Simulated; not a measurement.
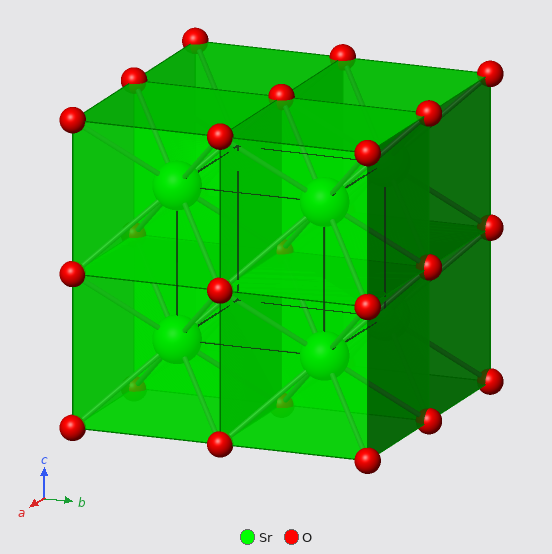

Crystal structure, polyhedral style, seen slightly off an axis. The box is the conventional unit cell; atoms on or close to its faces, edges and corners are drawn wherever they repeat. A few atoms beyond the faces are included.

SrO, caesium chloride (CsCl, B2) type, space group Pm-3m (No. 221), a = 3.037 Å, b = 3.037 Å, c = 3.037 Å, α = 90.00°, β = 90.00°, γ = 90.00°. The structure was taken from a structure type filled with these elements by a generator (whether the compound takes this form wasn't checked). The cell was then strained or its atoms displaced on purpose. It was run through an electronic-structure code as a DFT input.

This one geometry was computed with an electronic-structure code (DFT, plane waves, PAW) at three levels of theory: r2SCAN, HSE06 and PBE. It was relaxed with r2SCAN and then strained.

Q: Which level gives the highest pressure at this volume, and what does that say about its equilibrium volume?

A: Highest: PBE (10.3 GPa), which points to the largest equilibrium volume. Lowest, with the smallest volume: HSE06 (7.0 GPa). Levels within 0.5 GPa of each other can't be told apart.

Q: How does the band gap change with the level of theory?

A: PBE: a gap of 2.80 eV, indirect, though the smallest direct gap is only 5 meV larger; r2SCAN: a gap of 3.31 eV, direct; HSE06: a gap of 4.34 eV, indirect, though the smallest direct gap is only 9 meV larger.

Q: Collect the results in a table.

A:
| level | cutoff (eV) | k-mesh of the run's cell | gap (eV) | pressure (GPa) |
| --- | --- | --- | --- | --- |
| r2SCAN | 500 | 8×8×8 | 3.31 | 7.6 |
| HSE06 | 420 | 6×6×6 | 4.34 | 7.0 |
| PBE | 420 | 8×8×8 | 2.80 | 10.3 |

Gaps are taken on the k-mesh, the band path or extra points of each run.

Wall times with 2 atoms in the input: PBE single point, 1.2 s; r2SCAN single point, 2.3 s; HSE06 single point, 23 s. They ran on 4 threads (processor not recorded). Launch command: `dft run input.yaml --threads 4 --pin off --max-ram 3686MiB --backend cpu --events-out ev --progress --plain --runs-dir out`. This isn't a like-for-like benchmark. The program was a development build.
